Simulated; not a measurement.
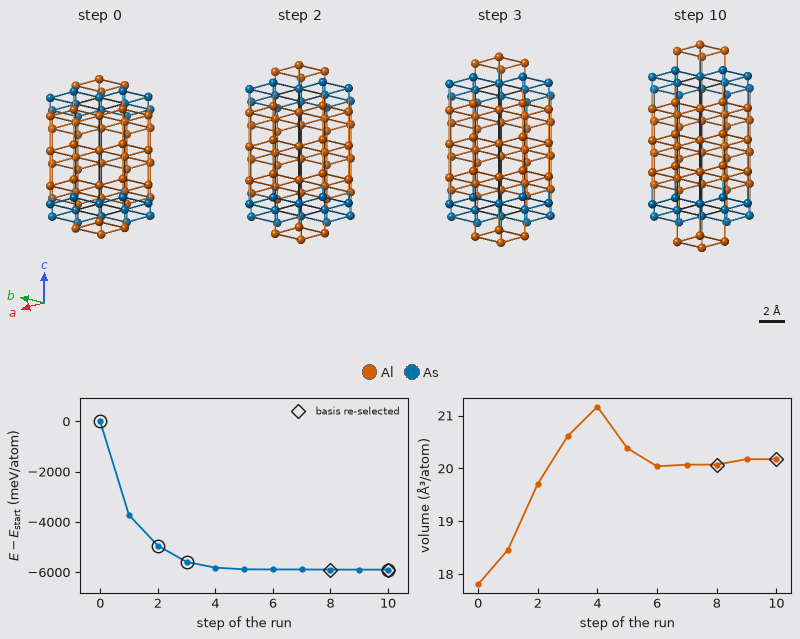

Frames of a relaxation of crystalline Al3As (a generated structure, set up in P4/mmm) (coarse preliminary run), marked on the history of the run. The picture is a ball-and-stick view of the cell of the calculation, seen from a free direction.

All numbers below come from DFT PBE, scalar-relativistic, plane waves, PAW. Settings: plane-wave cutoff 420 eV; k-point mesh 6 × 6 × 2; occupations gaussian; smearing width 0.1 eV; no spin polarisation; cell and atoms relaxed; force threshold 0.04 eV/Å; at most 70 steps.

Describe the path.

After 8 accepted moves (10 points after the start) the energy has fallen by 5894 meV per atom. Largest force component: 45 eV/Å at the start, 0.0083 eV/Å at the end. The pressure goes from 106.55 to 0.08 GPa. At 2 points the geometry stayed and the basis and grid were re-selected for the new cell (energy shift of 6.0 meV per atom at most each time). The largest moves relative to the cell, 0.84 Å, are those of Al atoms. As stays in place. The drawn cell changes as follows: a = b 2.822 → 2.744 Å (−2.7 %), c 8.943 → 10.715 Å (+19.8 %); the volume changes by +13.3 %. Some distances before and after: Al–As 1.538 → 2.684 Å, Al–Al 2.933 → 2.674 Å, As–As 2.822 → 2.744 Å, Al–Al 2.822 → 2.744 Å. The space group stays P4/mmm (No. 123). Energy changes below include the shifts from bases selected anew. From step 0 to 2: Al atoms move most (0.32 Å), volume +10.7 %, energy −4936 meV per atom. From step 2 to 3: Al atoms move most (0.16 Å), volume +4.6 %, energy −652 meV per atom. From step 3 to 10: Al atoms move most (0.32 Å), volume −2.1 %, energy −306 meV per atom.

```json
{"step": "0", "E − E(0), meV/atom": "0.00", "largest force component, eV/Å": "45.1760", "pressure, GPa": "106.55", "volume, Å³/atom": "17.805", "note": ""}
{"step": "1", "E − E(0), meV/atom": "-3721.45", "largest force component, eV/Å": "18.1875", "pressure, GPa": "47.96", "volume, Å³/atom": "18.459", "note": ""}
{"step": "2", "E − E(0), meV/atom": "-4936.41", "largest force component, eV/Å": "8.8615", "pressure, GPa": "21.59", "volume, Å³/atom": "19.708", "note": ""}
{"step": "3", "E − E(0), meV/atom": "-5588.66", "largest force component, eV/Å": "3.0849", "pressure, GPa": "6.00", "volume, Å³/atom": "20.608", "note": ""}
{"step": "4", "E − E(0), meV/atom": "-5815.47", "largest force component, eV/Å": "1.0721", "pressure, GPa": "-1.23", "volume, Å³/atom": "21.170", "note": ""}
{"step": "5", "E − E(0), meV/atom": "-5882.35", "largest force component, eV/Å": "0.3484", "pressure, GPa": "-0.77", "volume, Å³/atom": "20.385", "note": ""}
{"step": "6", "E − E(0), meV/atom": "-5887.66", "largest force component, eV/Å": "0.0196", "pressure, GPa": "0.10", "volume, Å³/atom": "20.040", "note": ""}
{"step": "7", "E − E(0), meV/atom": "-5888.27", "largest force component, eV/Å": "0.0202", "pressure, GPa": "0.13", "volume, Å³/atom": "20.072", "note": ""}
{"step": "8", "E − E(0), meV/atom": "-5894.29", "largest force component, eV/Å": "0.0235", "pressure, GPa": "0.41", "volume, Å³/atom": "20.072", "note": "same geometry, new basis"}
{"step": "9", "E − E(0), meV/atom": "-5894.44", "largest force component, eV/Å": "0.0083", "pressure, GPa": "0.08", "volume, Å³/atom": "20.175", "note": ""}
{"step": "10", "E − E(0), meV/atom": "-5894.47", "largest force component, eV/Å": "0.0083", "pressure, GPa": "0.08", "volume, Å³/atom": "20.175", "note": "same geometry, new basis"}
```

Limits of the set-up: the k-point mesh may be coarse for a cell with partly filled bands.

Run time: the PBE cell relaxation behind this (4 atoms in its input) took 17 s of wall time on one thread of Arm Neoverse V2, with a peak memory of 0.33 GiB. Command: `dft run input.yaml --threads 1 --pin off --max-ram 2560MiB --backend cpu --events-out ev --progress --plain --runs-dir out`. The host was shared, and the program was a development build.
